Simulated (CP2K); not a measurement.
## Run report: GeSi, single-point calculation

- system: GeSi (4 atoms in the cell)
- method: with the settings of its input (CP2K 2026.2)

The structure was built on a prototype by a generator. The geometry comes from this level: r2SCAN. It belongs to a series of runs on one base structure; here: CUTOFF = 1000.

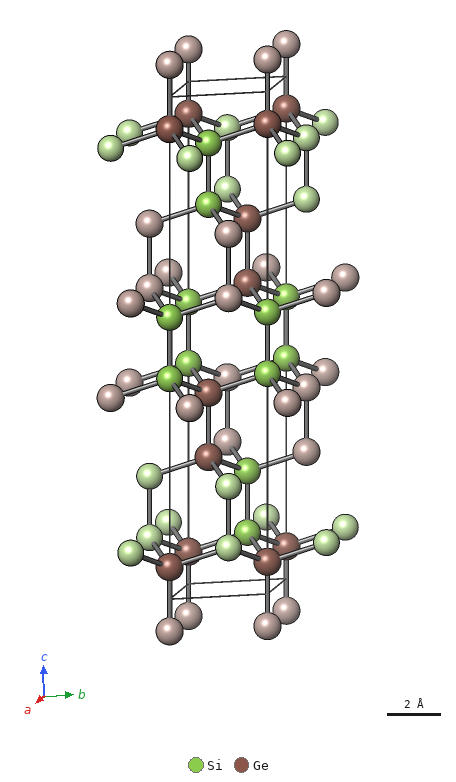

The structure as given in the input (ball-and-stick view of the cell 3 times as large as that of the calculation, set on its symmetry axes, seen slightly off an axis; neighbours outside the cell are drawn fainter). Near neighbours in the crystal (not all of them lie inside the picture): Si has 3 Ge at 2.40 Å and 1 Si at 2.35 Å; Ge has 1 Ge at 2.46 Å and 3 Si at 2.40 Å.

### The input
```
&GLOBAL
 PROJECT run
 RUN_TYPE ENERGY_FORCE
 PRINT_LEVEL LOW
&END GLOBAL
&FORCE_EVAL
 METHOD QS
 STRESS_TENSOR ANALYTICAL
 &DFT
  BASIS_SET_FILE_NAME BASIS_MOLOPT
  POTENTIAL_FILE_NAME GTH_POTENTIALS
  &QS
   EXTRAPOLATION USE_GUESS
  &END QS
  &MGRID
   CUTOFF 1000
   REL_CUTOFF 50
  &END MGRID
  &XC
   &XC_FUNCTIONAL PBE
   &END XC_FUNCTIONAL
  &END XC
  &KPOINTS
   SCHEME MONKHORST-PACK 5 5 5
   SYMMETRY F
   FULL_GRID F
  &END KPOINTS
  &SCF
   ADDED_MOS 10
   EPS_SCF 1e-6
   MAX_SCF 80
   &DIAGONALIZATION
   &END DIAGONALIZATION
   &MIXING
    METHOD BROYDEN_MIXING
    ALPHA 0.3
   &END MIXING
   &SMEAR
    METHOD FERMI_DIRAC
    ELECTRONIC_TEMPERATURE [K] 232
   &END SMEAR
   &PRINT
    &ITERATION_INFO
    &END ITERATION_INFO
   &END PRINT
  &END SCF
  &PRINT
   &BAND_STRUCTURE
    FILE_NAME bands.bs
    ADDED_MOS 6
    &KPOINT_SET
     UNITS B_VECTOR
     SPECIAL_POINT 0.00000000 0.00000000 0.00000000
     NPOINTS 0
    &END KPOINT_SET
    &KPOINT_SET
     UNITS B_VECTOR
     SPECIAL_POINT 0.50000000 0.50000000 0.50000000
     NPOINTS 0
    &END KPOINT_SET
    &KPOINT_SET
     UNITS B_VECTOR
     SPECIAL_POINT 0.81245094 0.18754906 0.50000000
     NPOINTS 0
    &END KPOINT_SET
    &KPOINT_SET
     UNITS B_VECTOR
     SPECIAL_POINT 0.50000000 -0.18754906 0.18754906
     NPOINTS 0
    &END KPOINT_SET
    &KPOINT_SET
     UNITS B_VECTOR
     SPECIAL_POINT 0.50000000 0.00000000 0.00000000
     NPOINTS 0
    &END KPOINT_SET
    &KPOINT_SET
     UNITS B_VECTOR
     SPECIAL_POINT 0.34377453 -0.34377453 0.00000000
     NPOINTS 0
    &END KPOINT_SET
    &KPOINT_SET
     UNITS B_VECTOR
     SPECIAL_POINT 0.65622547 0.00000000 0.34377453
     NPOINTS 0
    &END KPOINT_SET
    &KPOINT_SET
     UNITS B_VECTOR
     SPECIAL_POINT 0.50000000 0.00000000 0.50000000
     NPOINTS 0
    &END KPOINT_SET
    &KPOINT_SET
     UNITS B_VECTOR
     SPECIAL_POINT 0.00000000 0.50000000 0.50000000
     NPOINTS 0
    &END KPOINT_SET
   &END BAND_STRUCTURE
  &END PRINT
 &END DFT
 &SUBSYS
  &CELL
   A 6.78946936 0.00000000 0.00000000
   B 5.65552313 3.75658786 0.00000000
   C 5.65552313 1.70715005 3.34628019
  &END CELL
  &COORD
   SCALED
   Si 0.43883088 0.43883088 0.43883088
   Ge 0.93597360 0.93597360 0.93597360
   Ge 0.06402640 0.06402640 0.06402640
   Si 0.56116912 0.56116912 0.56116912
  &END COORD
  &KIND Si
   BASIS_SET DZVP-MOLOPT-SR-GTH
   POTENTIAL GTH-PBE
  &END KIND
  &KIND Ge
   BASIS_SET DZVP-MOLOPT-SR-GTH
   POTENTIAL GTH-PBE
  &END KIND
 &END SUBSYS
 &PRINT
  &STRESS_TENSOR
  &END STRESS_TENSOR
  &FORCES
  &END FORCES
 &END PRINT
&END FORCE_EVAL
```

Hardware: 2 threads of Arm Neoverse V1, 24 GiB of memory available, shared host.

Run as:
```bash
cp2k.psmp -i run.inp
```

### Output
```
hrw7iz

 CP2K| version string:                                       CP2K version 2026.2
 CP2K|            -lib tblite libvori libbqb
 CP2K| Input file name                                                   run.inp

 GLOBAL| Force Environment number                                              1
 GLOBAL| Cholesky decomposition library                                ScaLAPACK
 GLOBAL| Direct generalized diagonalization requested                          F
 GLOBAL| Matrix multiplication library                                 ScaLAPACK

 GENERATE|  Preliminary Number of Bonds generated:                             0
 GENERATE|  Achieved consistency in connectivity generation.

 *******************************************************************************
 *******************************************************************************
 **                                                                           **
 **     #####                         ##              ##                      **
 **    ##   ##            ##          ##              ##                      **
 **   ##     ##                       ##            ######                    **
 **   ##     ##  ##   ##  ##   #####  ##  ##   ####   ##    #####    #####    **
 **   ##     ##  ##   ##  ##  ##      ## ##   ##      ##   ##   ##  ##   ##   **
 **   ##  ## ##  ##   ##  ##  ##      ####     ###    ##   ######   ######    **
 **    ##  ###   ##   ##  ##  ##      ## ##      ##   ##   ##       ##        **
 **     #######   #####   ##   #####  ##  ##  ####    ##    #####   ##        **
 **           ##                                                    ##        **
 **                                                                           **
 **                                                ... make the atoms dance   **
 **                                                                           **
 **                      J. Chem. Phys. 152, 194103 (2020)                    **
 **                                                                           **
 *******************************************************************************

 TOTAL NUMBERS AND MAXIMUM NUMBERS

  Total number of            - Atomic kinds:                                   2
                             - Atoms:                                          4
                             - Shell sets:                                     4
                             - Shells:                                        20
                             - Primitive Cartesian functions:                 16
                             - Cartesian basis functions:                     56
                             - Spherical basis functions:                     52

  Maximum angular momentum of- Orbital basis functions:                        2
                             - Local part of the GTH pseudopotential:          0
                             - Non-local part of the GTH pseudopotential:      4

 SCF PARAMETERS         Density guess:                                    ATOMIC
                        --------------------------------------------------------
                        max_scf:                                              80
                        max_scf_history:                                       0
                        max_diis:                                              4
                        --------------------------------------------------------
                        eps_scf:                                        1.00E-06
                        eps_scf_history:                                0.00E+00
                        eps_diis:                                       1.00E-01
                        eps_eigval:                                     1.00E-05
                        --------------------------------------------------------
                        level_shift [a.u.]:                             0.000000
                        added MOs                                        10    0
                        --------------------------------------------------------
                        Mixing method:                            BROYDEN_MIXING
                                                charge density mixing in g-space
                        --------------------------------------------------------
                        Smear method:                                FERMI_DIRAC
                        Electronic temperature [K]:                        232.0
                        Electronic temperature [a.u.]:                  7.35E-04
                        Accuracy threshold:                             1.00E-10
                        --------------------------------------------------------
                        No outer SCF

 Extrapolation method: initial_guess

 Number of electrons:                                                         16
 Number of occupied orbitals:                                                  8
 Number of molecular orbitals:                                                18

 Number of orbital functions:                                                 52
 Number of independent orbital functions:                                     52

 SCF WAVEFUNCTION OPTIMIZATION

  ------------------------------------------------------------------------------
     1 NoMix/Diag. 0.30E+00    1.8     0.93721350       -15.8677278529 -1.59E+01
     2 Broy./Diag. 0.30E+00    2.4     0.01030093       -15.7294233851  1.38E-01
     3 Broy./Diag. 0.30E+00    2.6     0.02113944       -15.6896596638  3.98E-02
     4 Broy./Diag. 0.30E+00    2.6     0.00247048       -15.7336964447 -4.40E-02
     5 Broy./Diag. 0.30E+00    2.6     0.00040927       -15.7288064610  4.89E-03
     6 Broy./Diag. 0.30E+00    2.5     0.00064882       -15.7239736877  4.83E-03
     7 Broy./Diag. 0.30E+00    2.6     0.00010376       -15.7228725215  1.10E-03
     8 Broy./Diag. 0.30E+00    2.6     0.00003623       -15.7225999058  2.73E-04
     9 Broy./Diag. 0.30E+00    2.5     0.00001687       -15.7227208583 -1.21E-04
    10 Broy./Diag. 0.30E+00    2.6     0.00000264       -15.7227703042 -4.94E-05
    11 Broy./Diag. 0.30E+00    2.6     0.00000021       -15.7227772994 -7.00E-06

  *** SCF run converged in    11 steps ***

  Electronic density on regular grids:        -16.0000000000        0.0000000000
  Core density on regular grids:               15.9999999958       -0.0000000042
  Total charge density on r-space grids:       -0.0000000042
  Total charge density g-space grids:          -0.0000000042

  Overlap energy of the core charge distribution:               0.00000000557495
  Self energy of the core charge distribution:                -37.23271325769705
  Core Hamiltonian energy:                                      8.32965490932065
  Hartree energy:                                              17.94320345275746
  Exchange-correlation energy:                                 -4.76292240696467
  Electronic entropic energy:                                  -0.00000000243819
  Fermi energy:                                                 0.18930126708568

  Total energy:                                               -15.72277729944686
  Total energy (extrapolated to T->0):                        -15.72277729822777

 KPOINTS| Band Structure Calculation
 KPOINTS| Number of k-point sets                                               9
 KPOINTS| Number of added MOs/bands                                            6
 KPOINTS| Number of k-points in set    1                                       1
 KPOINTS| In units of b-vector [2pi/Bohr]
 KPOINTS| Special point     1 not specifi     0.000000     0.000000     0.000000
 KPOINTS| Time for k-point line                                            0.004
 KPOINTS| Number of k-points in set    2                                       1
 KPOINTS| In units of b-vector [2pi/Bohr]
 KPOINTS| Special point     1 not specifi     0.500000     0.500000     0.500000
 KPOINTS| Time for k-point line                                            0.003
 KPOINTS| Number of k-points in set    3                                       1
 KPOINTS| In units of b-vector [2pi/Bohr]
 KPOINTS| Special point     1 not specifi     0.812451     0.187549     0.500000
 KPOINTS| Time for k-point line                                            0.003
 KPOINTS| Number of k-points in set    4                                       1
 KPOINTS| In units of b-vector [2pi/Bohr]
 KPOINTS| Special point     1 not specifi     0.500000    -0.187549     0.187549
 KPOINTS| Time for k-point line                                            0.004
 KPOINTS| Number of k-points in set    5                                       1
 KPOINTS| In units of b-vector [2pi/Bohr]
 KPOINTS| Special point     1 not specifi     0.500000     0.000000     0.000000
 KPOINTS| Time for k-point line                                            0.003
 KPOINTS| Number of k-points in set    6                                       1
 KPOINTS| In units of b-vector [2pi/Bohr]
 KPOINTS| Special point     1 not specifi     0.343775    -0.343775     0.000000
 KPOINTS| Time for k-point line                                            0.004
 KPOINTS| Number of k-points in set    7                                       1
 KPOINTS| In units of b-vector [2pi/Bohr]
 KPOINTS| Special point     1 not specifi     0.656225     0.000000     0.343775
 KPOINTS| Time for k-point line                                            0.004
 KPOINTS| Number of k-points in set    8                                       1
 KPOINTS| In units of b-vector [2pi/Bohr]
 KPOINTS| Special point     1 not specifi     0.500000     0.000000     0.500000
 KPOINTS| Time for k-point line                                            0.004
 KPOINTS| Number of k-points in set    9                                       1
 KPOINTS| In units of b-vector [2pi/Bohr]
 KPOINTS| Special point     1 not specifi     0.000000     0.500000     0.500000
 KPOINTS| Time for k-point line                                            0.003

 ENERGY| Total FORCE_EVAL ( QS ) energy [hartree]            -15.722777917933586

 FORCES| Atomic forces [hartree/bohr]
 FORCES|   Atom     x               y               z               |f|
 FORCES|      1  2.43480434E-03  7.34956722E-04  4.50131399E-04   2.58283794E-03
 FORCES|      2 -1.58176191E-03 -4.77473993E-04 -2.92425721E-04   1.67793473E-03
 FORCES|      3  1.58187733E-03  4.77488136E-04  2.92440708E-04   1.67805017E-03
 FORCES|      4 -2.43491976E-03 -7.34970865E-04 -4.50146386E-04   2.58295338E-03
 FORCES| Sum    -1.74166237E-15 -4.90059382E-15 -1.09200843E-15
 FORCES| Total atomic force                                       5.31429111E-15

 STRESS| Analytical stress tensor [bar]
 STRESS|                        x                   y                   z
 STRESS|      x        2.30088657805E+04  -2.40055578626E+03  -1.47019915429E+03
 STRESS|      y       -2.40055578626E+03   3.02374012668E+04  -4.43770749658E+02
 STRESS|      z       -1.47019915429E+03  -4.43770749658E+02   3.06901752929E+04
 STRESS| 1/3 Trace                                             2.79788141134E+04
 STRESS| Determinant                                           2.11021451188E+13

 STRESS| Eigenvectors and eigenvalues of the analytical stress tensor [bar]
 STRESS|                        1                   2                   3
 STRESS| Eigenvalues   2.20125057050E+04   3.09619532879E+04   3.09619833472E+04
 STRESS|      x           0.942691977574     -0.237567022902     -0.234294142153
 STRESS|      y           0.284540814276      0.205640357261      0.936348529382
 STRESS|      z           0.174265201427      0.949354492850     -0.261453029197
```

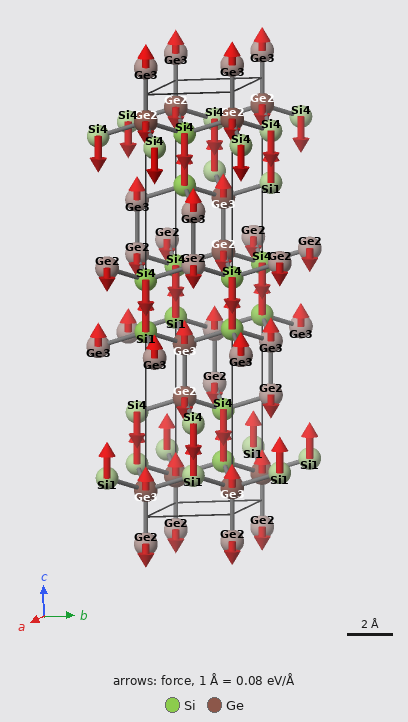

Forces on the atoms as red arrows (ball-and-stick view of the cell 3 times as large as that of the calculation, set on its symmetry axes, seen slightly off an axis; neighbours outside the cell are drawn fainter; atoms are numbered from 1 in the order of the input). The largest act on Si1, Si4 (0.13 eV/Å); Ge2, Ge3 (0.09 eV/Å). The geometry is not a stationary point of this energy.

### Key numbers

- outcome: converged
- space group (tolerance 0.01 Å): R-3m (166)
- electrons treated: 16
- free energy: −427.8386 eV
- band gap: 0.42 eV
- pressure: 2.80 GPa
- largest force (length of the vector): 0.133 eV/Å
- wall time: 33 s (CPU time 57 s)
- peak memory: 1.5 GiB

### Remarks

Settings chosen away from the usual ones: CUTOFF = 1000.
